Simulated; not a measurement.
System: a slab cut from GdB₂ (slab content Gd₄B₈), space group P6/mmm (No. 191) (cell built by us, not taken from a database).

Structure:
```
CELL_PARAMETERS angstrom
3.30860 0.00000 0.00000
-1.65430 2.86530 0.00000
0.00000 0.00000 3.95860
ATOMIC_POSITIONS crystal
Gd 0.00000 0.00000 0.00000
B 0.33333 0.66667 0.50000
B 0.66667 0.33333 0.50000
```

Calculation: spacing and rumpling of the atomic planes of a slab cut from the relaxed bulk cell along the Miller plane (conventional indices), bottom to top, after all atoms relax, plane waves with PAW datasets, Γ-centred k mesh. Level: PBE, collinear spin. Hubbard U_eff: Gd f 6 eV.

space group in which the indices count 191; Miller index h 1; Miller index k 0; Miller index l 0; top plane B; bottom plane B; planes 12; surface cell (1, 1); slab thickness as cut 10.51 Å; vacuum 15 Å; surface area 13.1 Å²; surface a 3.309 Å; surface b 3.959 Å; surface angle 90 °; slab atoms 12; wave cutoff 420 eV; k mesh 8×7×1; occupations Gaussian; smearing width 0.1 eV; boundary dipole corrected; magnetic start parallel.

Predict the spacing change of each pair of planes. The cases: 1–2; 2–3; 3–4; 4–5; 5–6; 6–7; 7–8; 8–9; 9–10; 10–11; 11–12.

The least value, −0.781 Å, is that of 1–2 and 11–12, and the largest, 0.502 Å, that of 2–3 and 10–11. In rising order: 1–2 (−0.781), 11–12 (−0.781), 4–5 (−0.081), 8–9 (−0.081), 3–4 (−0.077), 9–10 (−0.077), 6–7 (−0.053), 5–6 (0.064), 7–8 (0.064), 2–3 (0.502), 10–11 (0.502), in Å. The spacing to next, in Å, is 0.174 for 1–2, 1.457 for 2–3, 0.878 for 3–4, 0.874 for 4–5, 1.019 for 5–6, 0.902 for 6–7, 1.019 for 7–8, 0.874 for 8–9, 0.878 for 9–10, 1.457 for 10–11 and 0.174 for 11–12. The content of the two planes is B and Gd for 1–2, Gd and B for 2–3, B and B for 3–4, B and Gd for 4–5, Gd and B for 5–6, B and B for 6–7, B and Gd for 7–8, Gd and B for 8–9, B and B for 9–10, B and Gd for 10–11 and Gd and B for 11–12.

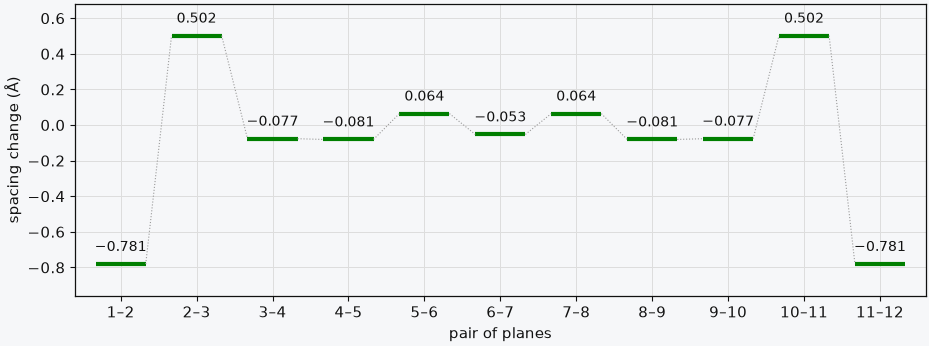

Limits of the calculation: bands overlap; coarse k mesh in the bulk run; k mesh lowers the symmetry in the bulk run; no spin-orbit coupling, which matters for these elements; state may not be the lowest; state of the open shells carried from another run; xc potential rough in thin density.

Wall time of the runs: PBE+U cell relaxation (3 atoms), 44 s; PBE+U single point (2 runs, 3 to 12 atoms), 5.1 to 97 s each; PBE+U relaxation (12 atoms), 5 min. They ran on 4 threads of Arm Neoverse V2. Launch command: `dft run input.yaml --threads 4 --pin off --max-ram 10240MiB --backend cpu --events-out ev --progress --plain --runs-dir out`. This isn't a like-for-like benchmark. The hosts were shared, and the program was a development build.
